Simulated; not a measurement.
**Cu₂Se: a changed input and its effect**

System: Cu₂Se (Fm-3m, 3 atoms in the cell).
Method of run 1: independent-particle optics of r2SCAN bands, plane waves, PAW, no spin polarisation.

The structure was built on a prototype by a generator. The geometry comes from this level: r2SCAN. Text and figures count atoms from 1; the logs count them from 0 in places.

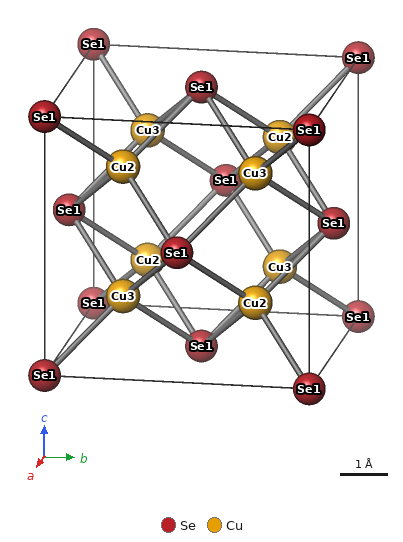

Figure 1. The input geometry (ball-and-stick view of the cell 4 times as large as that of the calculation, set on its symmetry axes, seen slightly off an axis; atoms are numbered from 1 in the order of the input). An atom can appear more than once, as a periodic image. Near neighbours in the periodic cell (some may lie outside the picture): Se has 8 Cu at 2.50 Å; Cu has 4 Se at 2.50 Å.

### Input, run 1
```yaml
crystal:
  lattice:
    - [0.0, 2.8874848701, 2.8874848701]
    - [2.8874848701, 0.0, 2.8874848701]
    - [2.8874848701, 2.8874848701, 0.0]
  atoms:
    - { symbol: Se, position: [0.0, 0.0, 0.0] }
    - { symbol: Cu, position: [0.25, 0.25, 0.25] }
    - { symbol: Cu, position: [0.75, 0.75, 0.75] }
kpoints:
  mp_grid: { grid: [6, 6, 6] }
hamiltonian:
  xc: r2scan
scf:
  occupations: { method: fermi_dirac, width: 0.02 }
output:
  optics:
    e_range: [0, 12]
    de: 0.05
    sigma: 0.1
    bands: { spectra_wanted_up_to: 12 }
```

Launched with:
```bash
dft run input.yaml --threads 4 --pin off --max-ram 3686MiB --backend cpu --events-out ev --progress --plain --runs-dir out
```

Hardware: 4 threads of Arm Neoverse V2, 24 GiB of memory available, shared host.

### Output, shortened to warnings, some set-up lines, iterations and results (run 1)
```
Basis set: ecut = 500 eV, 1243 PW (Γ), exchange–correlation on 120×120×120 points (64 copies of the dense FFT grid, shifted against one another)
Symmetry: 48 space group operations
k-points: 16 of 216
Initial density: superposition of atomic densities (neutral atoms: chi_scale 0, normalization atom), corrected by the library's trained network
[...]
SCF iter   1: F=—  HF=-18740.733365 eV  |F-HF|=—  |Δ(HF+E_count)|=         —  Δρ=3.68e-2  dr2=3.75e-1  dr2_τ=2.84e-3  ethr=1.77e-3  ⟨swp⟩=5.1  Hψ=1965  notcnv=0
SCF iter   2: F=—  HF=-18740.804471 eV  |F-HF|=—  |Δ(HF+E_count)|=   7.11e-2  Δρ=4.03e-2  dr2=4.81e-1  dr2_τ=3.62e-3  ethr=6.94e-4  ⟨swp⟩=2.9  Hψ=1155  notcnv=0  defer=21
SCF iter   3: F=—  HF=-18740.675380 eV  |F-HF|=—  |Δ(HF+E_count)|=   1.29e-1  Δρ=2.10e-3  dr2=1.88e-3  dr2_τ=3.89e-5  ethr=6.94e-4  ⟨swp⟩=2.1  Hψ=887  notcnv=0  defer=19
SCF iter   4: F=—  HF=-18740.675139 eV  |F-HF|=—  |Δ(HF+E_count)|=   2.41e-4  Δρ=2.37e-3  dr2=1.80e-3  dr2_τ=1.59e-5  ethr=3.47e-6  ⟨swp⟩=2.0  Hψ=819  notcnv=0  defer=19
SCF iter   5: F=—  HF=-18740.674790 eV  |F-HF|=—  |Δ(HF+E_count)|=   3.49e-4  Δρ=3.03e-4  dr2=3.99e-5  dr2_τ=1.28e-7  ethr=3.33e-6  ⟨swp⟩=2.0  Hψ=733  notcnv=0  defer=19
SCF iter   6: F=—  HF=-18740.674794 eV  |F-HF|=—  |Δ(HF+E_count)|=   4.66e-6  Δρ=2.70e-4  dr2=2.14e-5  dr2_τ=9.59e-8  ethr=7.38e-8  ⟨swp⟩=2.0  Hψ=710  notcnv=0  defer=19
SCF iter   7: F=—  HF=-18740.674791 eV  |F-HF|=—  |Δ(HF+E_count)|=   3.87e-6  Δρ=8.74e-5  dr2=2.19e-6  dr2_τ=3.69e-8  ethr=3.96e-8  ⟨swp⟩=2.1  Hψ=595  notcnv=0  defer=19
SCF iter   8: F=—  HF=-18740.674789 eV  |F-HF|=—  |Δ(HF+E_count)|=   1.59e-6  Δρ=1.76e-5  dr2=8.80e-8  dr2_τ=1.15e-9  ethr=4.05e-9  ⟨swp⟩=2.0  Hψ=657  notcnv=0  defer=19
SCF iter   9: F=—  HF=-18740.674789 eV  |F-HF|=—  |Δ(HF+E_count)|=   9.81e-9  Δρ=1.77e-6  dr2=9.06e-10  dr2_τ=1.01e-11  ethr=1.63e-10  ⟨swp⟩=2.0  Hψ=693  notcnv=0  defer=19
SCF iter  10: F=-18740.674789 eV  HF=-18740.674789 eV  |F-HF|=3.64e-12  |Δ(HF+E_count)|=  7.64e-11  Δρ=1.25e-7  dr2=4.91e-12  dr2_τ=1.52e-13  ethr=1.00e-12  ⟨swp⟩=6.8  …
SCF 1 converged in 10 iterations: F = -18740.674789 eV  dr2 = 4.91e-12
NSCF: frozen V_eff on 16 k-points
Optics k sum: 0 of 16 k-points
Optics k sum: 1 of 16 k-points
Optics k sum: 2 of 16 k-points
Optics k sum: 3 of 16 k-points
Optics k sum: 4 of 16 k-points
Optics k sum: 5 of 16 k-points
Optics k sum: 6 of 16 k-points
Optics k sum: 7 of 16 k-points
Optics k sum: 8 of 16 k-points
Optics k sum: 9 of 16 k-points
Optics k sum: 10 of 16 k-points
Optics k sum: 11 of 16 k-points
Optics k sum: 12 of 16 k-points
Optics k sum: 13 of 16 k-points
Optics k sum: 14 of 16 k-points
Optics k sum: 15 of 16 k-points
Optics k sum: 16 of 16 k-points
Optics k sum: 0 of 16 k-points
Optics k sum: 1 of 16 k-points
Optics k sum: 2 of 16 k-points
Optics k sum: 3 of 16 k-points
Optics k sum: 4 of 16 k-points
Optics k sum: 5 of 16 k-points
Optics k sum: 6 of 16 k-points
Optics k sum: 7 of 16 k-points
Optics k sum: 8 of 16 k-points
Optics k sum: 9 of 16 k-points
Optics k sum: 10 of 16 k-points
Optics k sum: 11 of 16 k-points
Optics k sum: 12 of 16 k-points
Optics k sum: 13 of 16 k-points
Optics k sum: 14 of 16 k-points
Optics k sum: 15 of 16 k-points
Optics k sum: 16 of 16 k-points
Optics k sum: 0 of 16 k-points
Optics k sum: 1 of 16 k-points
Optics k sum: 2 of 16 k-points
Optics k sum: 3 of 16 k-points
Optics k sum: 4 of 16 k-points
Optics k sum: 5 of 16 k-points
Optics k sum: 6 of 16 k-points
Optics k sum: 7 of 16 k-points
Optics k sum: 8 of 16 k-points
Optics k sum: 9 of 16 k-points
Optics k sum: 10 of 16 k-points
Optics k sum: 11 of 16 k-points
Optics k sum: 12 of 16 k-points
Optics k sum: 13 of 16 k-points
Optics k sum: 14 of 16 k-points
Optics k sum: 15 of 16 k-points
Optics k sum: 16 of 16 k-points
Optics k sum: 0 of 16 k-points
Optics k sum: 1 of 16 k-points
Optics k sum: 2 of 16 k-points
Optics k sum: 3 of 16 k-points
Optics k sum: 4 of 16 k-points
Optics k sum: 5 of 16 k-points
Optics k sum: 6 of 16 k-points
Optics k sum: 7 of 16 k-points
Optics k sum: 8 of 16 k-points
Optics k sum: 9 of 16 k-points
Optics k sum: 10 of 16 k-points
Optics k sum: 11 of 16 k-points
Optics k sum: 12 of 16 k-points
Optics k sum: 13 of 16 k-points
Optics k sum: 14 of 16 k-points
Optics k sum: 15 of 16 k-points
Optics k sum: 16 of 16 k-points
Optics k sum: 0 of 16 k-points
Optics k sum: 1 of 16 k-points
Optics k sum: 2 of 16 k-points
Optics k sum: 3 of 16 k-points
Optics k sum: 4 of 16 k-points
Optics k sum: 5 of 16 k-points
Optics k sum: 6 of 16 k-points
Optics k sum: 7 of 16 k-points
Optics k sum: 8 of 16 k-points
Optics k sum: 9 of 16 k-points
Optics k sum: 10 of 16 k-points
Optics k sum: 11 of 16 k-points
Optics k sum: 12 of 16 k-points
Optics k sum: 13 of 16 k-points
Optics k sum: 14 of 16 k-points
Optics k sum: 15 of 16 k-points
Optics k sum: 16 of 16 k-points
[...]
```

The input of run 2 differs as follows (lines with − go, lines with + come):
```diff
-  xc: r2scan
+  xc: pbe
+  write_density: true
+  write_potential: true
+  elf: true
+  volumetric_format: npy
```

What does this change do to the results?

The total energies belong to different methods, so their difference says nothing on which is more stable or more accurate. The functional changes from r2SCAN to PBE. The SCF takes 9 iterations against 10. The default cutoff goes from 500 to 420 eV with the change. The plane waves at Γ go from 1243 to 941.

### Output, shortened to warnings, some set-up lines, iterations and results (run 2)
```
Basis set: ecut = 420 eV, 941 PW (Γ)
Symmetry: 48 space group operations
k-points: 16 of 216
Initial density: superposition of atomic densities (neutral atoms: chi_scale 0, normalization atom), corrected by the library's trained network
[...]
SCF iter   1: F=—  HF=-18719.314998 eV  |F-HF|=—  |Δ(HF+E_count)|=         —  Δρ=2.37e-3  dr2=2.04e-3  ethr=1.77e-3  ⟨swp⟩=5.1  Hψ=1917  notcnv=0
SCF iter   2: F=—  HF=-18719.315701 eV  |F-HF|=—  |Δ(HF+E_count)|=   7.03e-4  Δρ=3.49e-3  dr2=3.50e-3  ethr=3.78e-6  ⟨swp⟩=2.2  Hψ=1159  notcnv=0  defer=19
SCF iter   3: F=—  HF=-18719.314958 eV  |F-HF|=—  |Δ(HF+E_count)|=   7.43e-4  Δρ=7.50e-4  dr2=1.56e-4  ethr=3.78e-6  ⟨swp⟩=2.2  Hψ=839  notcnv=0  defer=19
SCF iter   4: F=—  HF=-18719.314992 eV  |F-HF|=—  |Δ(HF+E_count)|=   3.40e-5  Δρ=1.43e-4  dr2=6.68e-6  ethr=2.89e-7  ⟨swp⟩=2.0  Hψ=720  notcnv=0  defer=19
SCF iter   5: F=—  HF=-18719.314998 eV  |F-HF|=—  |Δ(HF+E_count)|=   6.56e-6  Δρ=2.03e-5  dr2=2.36e-7  ethr=1.24e-8  ⟨swp⟩=2.0  Hψ=756  notcnv=0  defer=19
SCF iter   6: F=—  HF=-18719.315005 eV  |F-HF|=—  |Δ(HF+E_count)|=   6.83e-6  Δρ=6.56e-6  dr2=1.82e-8  ethr=4.36e-10  ⟨swp⟩=2.0  Hψ=740  notcnv=0  defer=19
SCF iter   7: F=—  HF=-18719.315005 eV  |F-HF|=—  |Δ(HF+E_count)|=   4.72e-8  Δρ=1.95e-6  dr2=9.77e-10  ethr=3.38e-11  ⟨swp⟩=2.0  Hψ=740  notcnv=0  defer=19
SCF iter   8: F=—  HF=-18719.315005 eV  |F-HF|=—  |Δ(HF+E_count)|=  3.46e-10  Δρ=2.51e-7  dr2=1.86e-11  ethr=1.81e-12  ⟨swp⟩=2.0  Hψ=756  notcnv=0  defer=19
SCF iter   9: F=-18719.315005 eV  HF=-18719.315005 eV  |F-HF|=3.64e-12  |Δ(HF+E_count)|=    0.00e0  Δρ=1.92e-8  dr2=7.47e-14  ethr=1.00e-12  ⟨swp⟩=6.1  Hψ=1531  notcnv=0
SCF 1 converged in 9 iterations: F = -18719.315005 eV  dr2 = 7.47e-14
NSCF: frozen V_eff on 16 k-points
Optics k sum: 0 of 16 k-points
Optics k sum: 1 of 16 k-points
Optics k sum: 2 of 16 k-points
Optics k sum: 3 of 16 k-points
Optics k sum: 4 of 16 k-points
Optics k sum: 5 of 16 k-points
Optics k sum: 6 of 16 k-points
Optics k sum: 7 of 16 k-points
Optics k sum: 8 of 16 k-points
Optics k sum: 9 of 16 k-points
Optics k sum: 10 of 16 k-points
Optics k sum: 11 of 16 k-points
Optics k sum: 12 of 16 k-points
Optics k sum: 13 of 16 k-points
Optics k sum: 14 of 16 k-points
Optics k sum: 15 of 16 k-points
Optics k sum: 16 of 16 k-points
Optics k sum: 0 of 16 k-points
Optics k sum: 1 of 16 k-points
Optics k sum: 2 of 16 k-points
Optics k sum: 3 of 16 k-points
Optics k sum: 4 of 16 k-points
Optics k sum: 5 of 16 k-points
Optics k sum: 6 of 16 k-points
Optics k sum: 7 of 16 k-points
Optics k sum: 8 of 16 k-points
Optics k sum: 9 of 16 k-points
Optics k sum: 10 of 16 k-points
Optics k sum: 11 of 16 k-points
Optics k sum: 12 of 16 k-points
Optics k sum: 13 of 16 k-points
Optics k sum: 14 of 16 k-points
Optics k sum: 15 of 16 k-points
Optics k sum: 16 of 16 k-points
Optics k sum: 0 of 16 k-points
Optics k sum: 1 of 16 k-points
Optics k sum: 2 of 16 k-points
Optics k sum: 3 of 16 k-points
Optics k sum: 4 of 16 k-points
Optics k sum: 5 of 16 k-points
Optics k sum: 6 of 16 k-points
Optics k sum: 7 of 16 k-points
Optics k sum: 8 of 16 k-points
Optics k sum: 9 of 16 k-points
Optics k sum: 10 of 16 k-points
Optics k sum: 11 of 16 k-points
Optics k sum: 12 of 16 k-points
Optics k sum: 13 of 16 k-points
Optics k sum: 14 of 16 k-points
Optics k sum: 15 of 16 k-points
Optics k sum: 16 of 16 k-points
Optics k sum: 0 of 16 k-points
Optics k sum: 1 of 16 k-points
Optics k sum: 2 of 16 k-points
Optics k sum: 3 of 16 k-points
Optics k sum: 4 of 16 k-points
Optics k sum: 5 of 16 k-points
Optics k sum: 6 of 16 k-points
Optics k sum: 7 of 16 k-points
Optics k sum: 8 of 16 k-points
Optics k sum: 9 of 16 k-points
Optics k sum: 10 of 16 k-points
Optics k sum: 11 of 16 k-points
Optics k sum: 12 of 16 k-points
Optics k sum: 13 of 16 k-points
Optics k sum: 14 of 16 k-points
Optics k sum: 15 of 16 k-points
Optics k sum: 16 of 16 k-points
Optics k sum: 0 of 16 k-points
Optics k sum: 1 of 16 k-points
Optics k sum: 2 of 16 k-points
Optics k sum: 3 of 16 k-points
Optics k sum: 4 of 16 k-points
Optics k sum: 5 of 16 k-points
Optics k sum: 6 of 16 k-points
Optics k sum: 7 of 16 k-points
Optics k sum: 8 of 16 k-points
Optics k sum: 9 of 16 k-points
Optics k sum: 10 of 16 k-points
Optics k sum: 11 of 16 k-points
Optics k sum: 12 of 16 k-points
Optics k sum: 13 of 16 k-points
Optics k sum: 14 of 16 k-points
Optics k sum: 15 of 16 k-points
Optics k sum: 16 of 16 k-points
[...]
```

### The two runs side by side

```tsv
quantity	run 1	run 2
outcome	converged	converged
free energy per atom (eV)	−6246.8916	−6239.7717
gap on the mesh (eV)	0.00	0.00
SCF iterations	10	9
irreducible k-points	16	16
plane waves at Γ	1243	941
wall time (shared host)	24 s	19 s
```

For both runs: Warnings: the optical spectrum is taken on partly filled bands.
